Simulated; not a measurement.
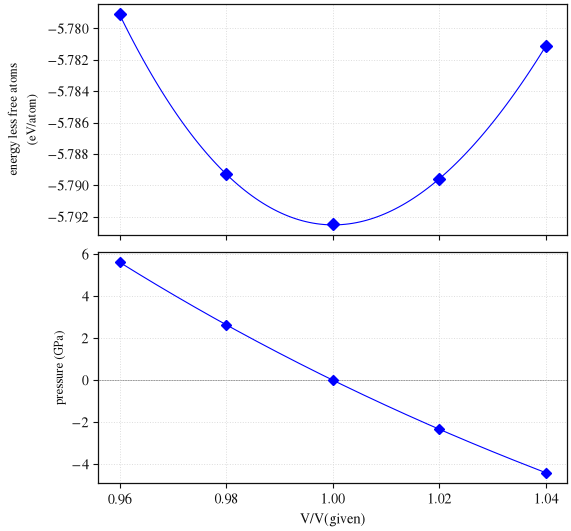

Figure. Energy less free atoms and pressure against V/V(given) for SbRh, space group Fm-3m (No. 225) (cell built by us, not taken from a database).

V(given) is 19.95 Å³/atom.

A third-order Birch–Murnaghan fit gives V0 = 19.95 Å³/atom, B0 = 124 GPa and B′ = 4.7. The energy less free atoms is −5.7791 eV/atom at V/V(given) 0.96 and −5.7811 eV/atom at 1.04; the lowest computed point is at V/V(given) 1.00 (−5.7925 eV/atom), and no other minimum shows among the points. The pressure falls from 5.6 GPa at V/V(given) 0.96 to −4.4 GPa at 1.04, and changes sign near 1.00.

Computed with an electronic-structure code: periodic Kohn-Sham DFT of a crystal at fixed atoms, scaled to the stated factor times the given cell; pressure positive in compression, energy less spherical unpolarised free atoms. Level: PBE.

- method: all-electron LAPW
- relativity: scalar
- k mesh: 12×12×12
- occupations: Fermi–Dirac
- smearing width: 0.08 eV
- basis error target: 0.25 (meV/atom)
- nucleus: Gaussian

Cell as given: a = 3.835 Å, b = 3.835 Å, c = 3.835 Å, α = 60.00°, β = 60.00°, γ = 60.00°; 2 atoms.

Note: no spin-orbit coupling on heavy atoms.

Input of one of the runs behind the figure:
```
crystal:
  lattice:
    - [0.0, 2.7119873091, 2.7119873091]
    - [2.7119873091, 0.0, 2.7119873091]
    - [2.7119873091, 2.7119873091, 0.0]
  atoms:
    - { symbol: Rh, position: [0.0, 0.0, 0.0] }
    - { symbol: Sb, position: [0.5, 0.5, 0.5] }
kpoints:
  mp_grid: { grid: [12, 12, 12] }
  band_path:
    path:
      - [0.0, 0.0, 0.0]
      - [0.5, 0.0, 0.5]
      - [0.625, 0.25, 0.625]
      - [0.375, 0.375, 0.75]
      - [0.0, 0.0, 0.0]
      - [0.5, 0.5, 0.5]
      - [0.5, 0.25, 0.75]
      - [0.5, 0.0, 0.5]
    npoints: 8
scf:
  occupations: { method: fermi_dirac, width: 0.08 }
hamiltonian:
  xc: pbe
  pseudopotentials: { kind: all_electron, lapw: { basis_error: 0.00025 } }
output:
  forces: true
  stress: true
  eigenvalues: true
  populations: true
  dos: { projected: true, de: 0.2, e_range: [-14, 8] }
```

Timing: 5 timed runs behind this (inputs of 2 atoms) needed 8.7 to 11 s of wall time each (median 8.8 s), on one thread (processor not recorded). The program was a development build.
